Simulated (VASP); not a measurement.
## Ni: one change and its effect

System: Ni (2 atoms in the cell).
Method of run 1: Kohn-Sham DFT of a periodic cell, PBE, VASP PAW PBE potentials, recommended, spin-polarised (VASP 6.6.1).

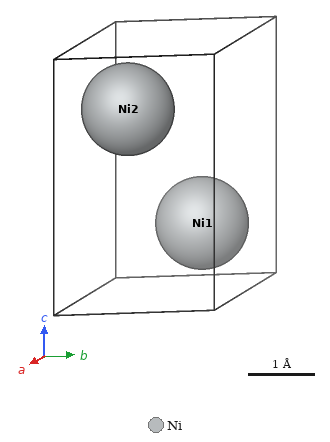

The starting structure (spheres-only view of the cell of the calculation, seen slightly off an axis; atoms are numbered from 1 in the order of the input).

## INCAR, run 1
```
PREC = Accurate
ENCUT = 600
EDIFF = 1E-7
ISMEAR = 0
SIGMA = 0.1
LREAL = False
LASPH = True
NELM = 100
ALGO = Normal
ISIF = 3
LWAVE = False
LCHARG = False
ISPIN = 2
MAGMOM = 1 1
LORBIT = 11
LMAXMIX = 4
GGA = PE
IBRION = 2
NSW = 90
EDIFFG = -0.005
```

## KPOINTS, run 1
```
Automatic mesh
0
Gamma
  21 21 10
```

## POSCAR, run 1
```
Ni
1.0
    2.4887455600      0.0000000000      0.0000000000
   -1.2443727800      2.1553168800      0.0000000000
    0.0000000000      0.0000000000      4.0641215000
Ni
2
Direct
    0.3333333300      0.6666666700      0.2500000000
    0.6666666700      0.3333333300      0.7500000000
```

Launched with:
```bash
cat potpaw_PBE.64/Ni/POTCAR > POTCAR
mpirun -np 1 vasp_std > vasp.out
```

Hardware: 1 thread of Intel Xeon (Sapphire Rapids), 64 GiB of memory available, shared host.

## OSZICAR and lines of OUTCAR (run 1)
```
N       E                     dE             d eps       ncg     rms          rms(c)
DAV:   1     0.947440547319E+02    0.94744E+02   -0.10820E+04 17512   0.216E+03
DAV:   2    -0.103213909998E+02   -0.10507E+03   -0.10003E+03 17329   0.291E+02
DAV:   3    -0.129245963931E+02   -0.26032E+01   -0.25542E+01 20549   0.651E+01
DAV:   4    -0.129508948209E+02   -0.26298E-01   -0.26293E-01 23711   0.530E+00
DAV:   5    -0.129512922569E+02   -0.39744E-03   -0.39743E-03 21012   0.565E-01    0.141E+01
DAV:   6    -0.115799689524E+02    0.13713E+01   -0.14024E+01 18071   0.816E+01    0.872E+00
DAV:   7    -0.109300246764E+02    0.64994E+00   -0.26110E+00 18260   0.331E+01    0.265E+00
[...]
   4 F= -.10897180E+02 E0= -.10885711E+02  d E =-.558476E-04  mag=     1.2744
       N       E                     dE             d eps       ncg     rms          rms(c)
DAV:   1    -0.108973688506E+02   -0.18841E-03   -0.23372E-03 18764   0.758E-01    0.112E-01
DAV:   2    -0.108972441790E+02    0.12467E-03   -0.89558E-04 19709   0.640E-01    0.628E-02
DAV:   3    -0.108971929791E+02    0.51200E-04   -0.16948E-04 18659   0.277E-01    0.208E-02
DAV:   4    -0.108971884451E+02    0.45340E-05   -0.44911E-06 21468   0.283E-02    0.987E-03
DAV:   5    -0.108971885680E+02   -0.12292E-06   -0.47274E-07 19661   0.110E-02    0.350E-03
DAV:   6    -0.108971888977E+02   -0.32968E-06   -0.19338E-07  9773   0.771E-03    0.161E-03
DAV:   7    -0.108971889846E+02   -0.86935E-07   -0.50393E-08  8955   0.376E-03
   5 F= -.10897189E+02 E0= -.10885704E+02  d E =-.644603E-04  mag=     1.2755
[... from OUTCAR:]
  free energy    TOTEN  =       -10.89718898 eV
  energy without entropy =      -10.87421919  energy(sigma->0) =      -10.88570409
 E-fermi :   9.3540     XC(G=0): -13.2349     alpha+bet :-16.4085
  free  energy   TOTEN  =       -10.8971889846 eV
  energy  without entropy=      -10.8742191907  energy(sigma->0) =      -10.88570409
```

For run 2 the input was changed thus:
```diff
+IVDW = 12
```

How does run 2 compare with run 1?

The total energies belong to different models, so their difference says nothing on which is more stable or more accurate. The volume per atom goes from 10.92 to 10.53 Å³. The SCF takes 87 iterations over all geometry steps against 47. On the same kind of shared host run 2 took about 1.9 times as long.

## OSZICAR and lines of OUTCAR (run 2)
```
N       E                     dE             d eps       ncg     rms          rms(c)
DAV:   1     0.947440547319E+02    0.94744E+02   -0.10820E+04 17512   0.216E+03
DAV:   2    -0.103213909998E+02   -0.10507E+03   -0.10003E+03 17329   0.291E+02
DAV:   3    -0.129245963931E+02   -0.26032E+01   -0.25542E+01 20549   0.651E+01
DAV:   4    -0.129508948209E+02   -0.26298E-01   -0.26293E-01 23711   0.530E+00
DAV:   5    -0.129512922569E+02   -0.39744E-03   -0.39743E-03 21012   0.565E-01    0.141E+01
DAV:   6    -0.115799689524E+02    0.13713E+01   -0.14024E+01 18071   0.816E+01    0.872E+00
DAV:   7    -0.109300246764E+02    0.64994E+00   -0.26110E+00 18260   0.331E+01    0.265E+00
[...]
  10 F= -.11836744E+02 E0= -.11825631E+02  d E =0.258879E-05  mag=     1.2462
       N       E                     dE             d eps       ncg     rms          rms(c)
DAV:   1    -0.108802105772E+02    0.53865E-03   -0.19224E-03 17301   0.868E-01    0.125E-01
DAV:   2    -0.108800681586E+02    0.14242E-03   -0.12283E-03 17840   0.756E-01    0.668E-02
DAV:   3    -0.108800041755E+02    0.63983E-04   -0.20999E-04 17539   0.311E-01    0.191E-02
DAV:   4    -0.108799999689E+02    0.42065E-05   -0.12375E-06 21292   0.130E-02    0.967E-03
DAV:   5    -0.108799984440E+02    0.15250E-05   -0.38506E-07 22342   0.827E-03    0.235E-03
DAV:   6    -0.108799981086E+02    0.33543E-06   -0.65714E-08 10300   0.301E-03    0.838E-04
DAV:   7    -0.108799980315E+02    0.77080E-07   -0.18677E-08  8710   0.225E-03
  11 F= -.11836751E+02 E0= -.11825647E+02  d E =-.500851E-05  mag=     1.2456
[... from OUTCAR:]
  energy without entropy =      -10.85779012  energy(sigma->0) =      -10.86889408
 E-fermi :   9.8625     XC(G=0): -13.4456     alpha+bet :-17.0023
  external pressure =        0.20 kB  Pullay stress =        0.00 kB
  free  energy   TOTEN  =       -11.8367513882 eV
  energy  without entropy=      -11.8145434793  energy(sigma->0) =      -11.82564743
```

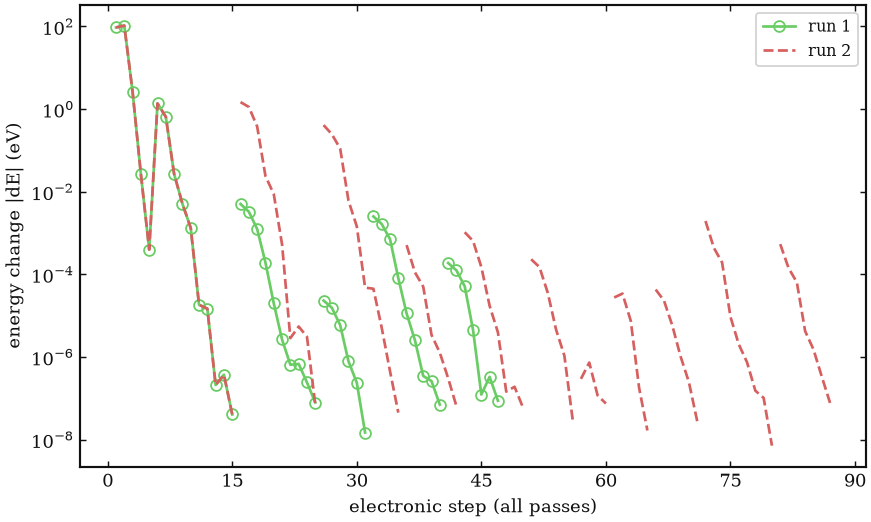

Convergence of the two runs: energy change |dE| against the electronic step. A break in a curve parts two SCF passes. Run 1 takes 47 steps in all, and run 2 takes 87.

## The two runs side by side

```csv
quantity,run 1,run 2
outcome,converged,converged
free energy per atom (eV),−5.4486,−5.9184
"energy per atom, smearing taken to zero (eV)",−5.4429,−5.9128
gap on the mesh (eV),0.00,0.00
net moment of the cell (μB),1.28,1.25
pressure (GPa),0.01,0.02
volume per atom (Å³),10.92,10.53
largest force (eV/Å),0.000,0.000
SCF iterations,47,87
irreducible k-points,288,288
```

Wall times with 2 atoms in the input: PBE cell relaxation, 5.5 min; PBE+D3(BJ) cell relaxation, 10 min. They ran on one MPI rank of Intel Xeon Platinum 8488C (Sapphire Rapids). This isn't a like-for-like benchmark. The machines were shared with other jobs.
